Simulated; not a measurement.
Input file:

```
crystal:
  lattice:
    - [7.5007828644, 7.5007828644, 0.0]
    - [7.5007828644, 0.0, -7.5007828644]
    - [0.0, 7.5007828644, -7.5007828644]
  atoms:
    - { symbol: La, position: [0.0076016029, -0.0029286142, 0.9933781505] }
    - { symbol: La, position: [0.0, 0.0, 0.5] }
    - { symbol: La, position: [0.0, 0.5, 0.0] }
    - { symbol: La, position: [0.0, 0.5, 0.5] }
    - { symbol: La, position: [0.25, 0.25, 0.25] }
    - { symbol: La, position: [0.5, 1.0, 1.0] }
    - { symbol: La, position: [0.25, 0.25, 0.75] }
    - { symbol: La, position: [0.5, 0.0, 0.5] }
    - { symbol: La, position: [0.25, 0.75, 0.25] }
    - { symbol: La, position: [0.5, 0.5, 0.0] }
    - { symbol: La, position: [0.2534771712, 0.7373073896, 0.7519221573] }
    - { symbol: La, position: [0.5, 0.5, 0.5] }
    - { symbol: La, position: [0.75, 0.25, 0.25] }
    - { symbol: La, position: [0.75, 0.25, 0.75] }
    - { symbol: La, position: [0.75, 0.75, 0.25] }
    - { symbol: La, position: [0.75, 0.75, 0.75] }
    - { symbol: Ag, position: [0.3799999499, 0.8750676232, 0.8725430436] }
    - { symbol: Ag, position: [0.375, 0.875, 0.375] }
    - { symbol: Ag, position: [0.375, 0.375, 0.875] }
    - { symbol: Ag, position: [0.375, 0.375, 0.375] }
    - { symbol: Ag, position: [0.625, 0.125, 0.125] }
    - { symbol: Ag, position: [0.875, 0.875, 0.875] }
    - { symbol: Ag, position: [0.625, 0.125, 0.625] }
    - { symbol: Ag, position: [0.875, 0.875, 0.375] }
    - { symbol: Ag, position: [0.625, 0.625, 0.125] }
    - { symbol: Ag, position: [0.875, 0.375, 0.875] }
    - { symbol: Ag, position: [0.625, 0.625, 0.625] }
    - { symbol: Ag, position: [0.875, 0.375, 0.375] }
    - { symbol: Ag, position: [0.125, 0.125, 0.125] }
    - { symbol: Ag, position: [0.125, 0.125, 0.625] }
    - { symbol: Ag, position: [0.1332319713, 0.6233322343, 0.119972093] }
    - { symbol: Ag, position: [0.125, 0.625, 0.625] }
    - { symbol: O, position: [0.1897804445, 0.8092761064, 0.9409243875] }
basis:
  ecutwfc: 420
  xc_grid: 2
kpoints:
  mp_grid: { grid: [3, 3, 3], shift: [0.0, 0.0, 0.0] }
hamiltonian:
  xc: pbesol
scf:
  occupations: { method: gaussian, width: 0.05 }
output:
  forces: true
  stress: false
  eigenvalues: true
  write_density: true
  write_potential: true
  elf: true
  volumetric_format: npy
relax:
  adjacent_minimum: "off"
  f_tol: 0.03
  max_steps: 40
```

Command:

```sh
dft run input.yaml --threads 8 --pin off --max-ram 14336MiB --backend cpu --events-out ev --progress --plain --runs-dir out
```

The fields are those of the run's last geometry, not of the input's.

Built by placing these elements on a known structure type.

These are results of DFT PBEsol, scalar-relativistic, plane waves, PAW, not measurements.

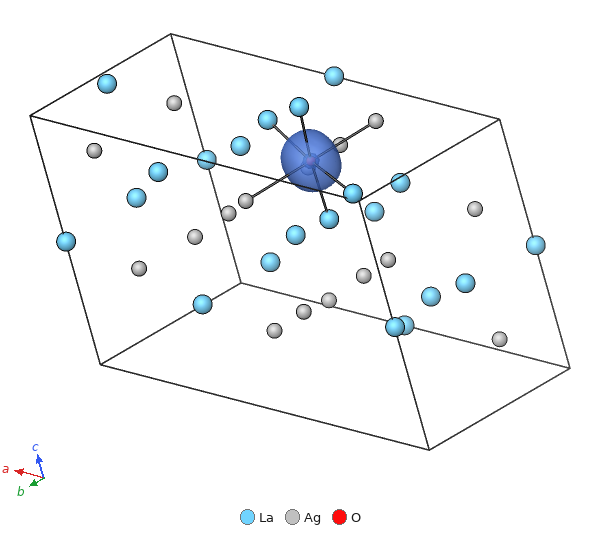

La₁₆Ag₁₆O (cell with a defect). Isosurface of the electron localisation function at 0.55 (blue), seen at an oblique angle. Only the valence region is drawn (cores and ρ < 0.01 e/Å³ removed). Sticks mark near contacts.

Core electrons are frozen (PAW), and the valence fields are smoothed inside the atomic spheres.

**Where are the electrons localised?**

The surface consists of one region wrapped around O (its valence shell), counted in one cell of 33 atoms. Regions shared between cells count once.

Values along the shortest contacts:
La–O (2.38 Å): the ELF is about 0.25 at the midpoint (no shared electron pair shows on this line). Ag–O (2.44 Å): the ELF is about 0.10 at the midpoint: no shared electron pair shows on this line.

The PBEsol relaxation behind this (33 atoms in its input) took 13 min of wall time on 8 threads of Intel Xeon 6975P-C (Granite Rapids), with a peak memory of 9.3 GiB. The host was shared, so the time is rough. The program was a development build.
